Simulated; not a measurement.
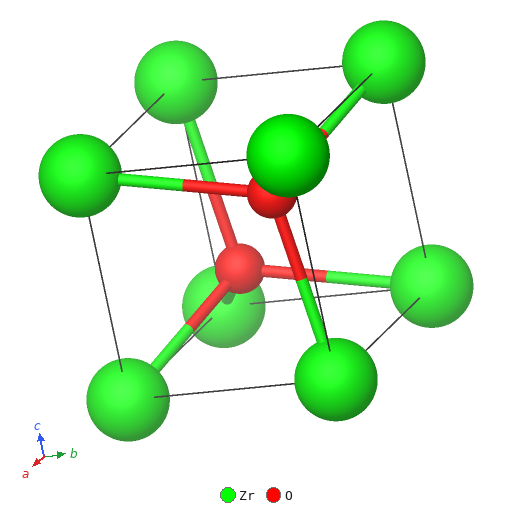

System: ZrO₂, space group Fm-3m (No. 225) (cell built by us, not taken from a database). The picture shows the cell.

Input file:
```
crystal:
  lattice:
    - [0.0, 2.4429250423, 2.4429250423]
    - [2.4429250423, 0.0, 2.4429250423]
    - [2.4429250423, 2.4429250423, 0.0]
  atoms:
    - { symbol: Zr, position: [0.0, 0.0, 0.0] }
    - { symbol: O, position: [0.25, 0.25, 0.25] }
    - { symbol: O, position: [0.75, 0.75, 0.75] }
kpoints:
  mp_grid: { grid: [8, 8, 8] }
hamiltonian:
  xc: r2scan
scf:
  occupations: { method: fixed }
dielectric: {}
```

Launched with:
```bash
dft run input.yaml --threads 2 --pin off --max-ram 20275MiB --backend cpu --events-out ev --progress --plain --runs-dir out
```

How it was computed, with an electronic-structure code: Born effective charges by linear response at the zone centre, in units of the proton charge, Cartesian axes of the given cell; DFT, r2SCAN, plane waves, PAW. Level: r2SCAN, no spin polarisation.

- periodic directions: 3
- potentials: PAW
- wave cutoff: 500 eV
- k mesh: 8×8×8

Predict the mean Born effective charge of each atom. The cases: Zr; O 1; O 2.

The largest in size is that of Zr, 5.72 e, and the charges add up to 0.00 e. The charges are isotropic.

| atom | mean Born effective charge (e) |
| --- | --- |
| Zr | 5.722 |
| O 1 | −2.861 |
| O 2 | −2.861 |

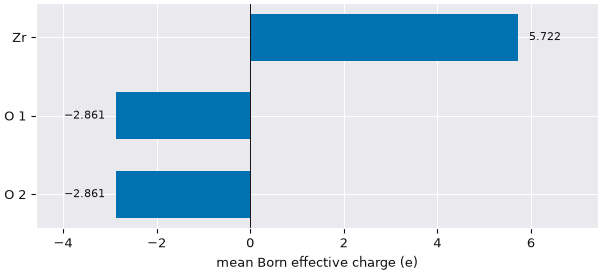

The run behind this (3 atoms in its input) took 7.7 s of wall time on 2 threads of AMD EPYC 7R13 (Zen 3), with a peak memory of 0.82 GiB. The host was shared, so the time is rough. The program was a development build.
